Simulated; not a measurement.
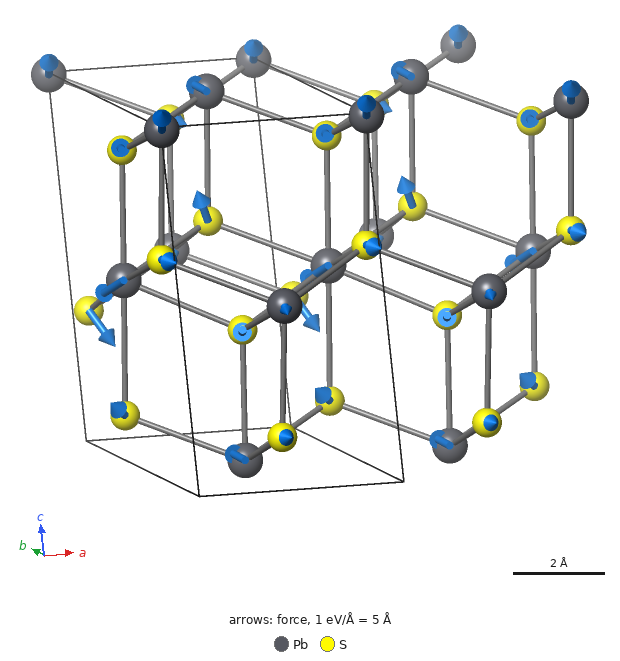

Starting geometry of a crystal of PbS2 (built on the CaF2-225 type type) with the computed forces as blue arrows. The picture is a ball-and-stick view of the cell of the calculation, reduced to other axes, repeated 2 × 1 × 1 with one cell outlined, seen slightly off an axis. Lengths and directions refer to the drawn axes.

Case: shaken.

Level of theory: DFT, PBEsol, plane waves, PAW. Set-up: plane-wave cutoff 420 eV; k-point mesh 4 × 4 × 4; occupations fermi dirac; smearing width 0.05 eV; no spin polarisation; cell and atoms relaxed; force threshold 0.01 eV/Å; at most 120 steps.

What follows when this structure is relaxed?

It isn't relaxed: the largest force vector, on a Pb atom, is 0.30 eV/Å. The final displacements have little in common with the starting forces (cosine between the two patterns 0.24). The largest move relative to the cell is that of a Pb atom, 0.72 Å along [−1 0 1]. By element the largest moves are Pb 0.72 Å, S 0.61 Å. The drawn cell changes as follows: a 4.738 → 5.068 Å (+7.0 %), b 8.114 → 7.640 Å (−5.8 %), c 8.285 → 8.232 Å (−0.6 %), α 70.4° → 76.8°, β 88.9° → 83.7°, γ 90.0° → 99.9°; the volume changes by +0.6 %. Near-neighbour distances that change, for instance: S–S 3.306 → 2.111 Å, S–S 3.257 → 2.111 Å, Pb–S 2.841 → 3.166 Å, Pb–S 2.898 → 3.165 Å. New near contacts form: S–S (3.24 → 2.11 Å), S–S (3.26 → 2.11 Å), S–S (3.31 → 2.11 Å). Among the angles between lasting bonds that change: S–Pb–S 178.2° → 127.6°, S–Pb–S 176.5° → 127.6°, S–Pb–S 175.7° → 127.6°. The space group (tolerance 0.01 Å) goes from P1 (No. 1) to C2/c (No. 15). After 13 accepted moves (15 points after the start) the energy has fallen by 6.281 eV per cell of the calculation. The largest force component goes from 0.2 to 0.005 eV/Å. The pressure goes from −0.96 to 0.03 GPa. At 2 points the geometry stayed and the basis and grid were re-selected for the new cell (energy shift of 9.9 meV per cell of the calculation at most each time). Cost: 2.3 min on 1 × NVIDIA H100 80GB HBM3 with 2 threads of AMD EPYC 7R13 Processor (Zen 3), on a shared host, peak memory 1.4 GiB.
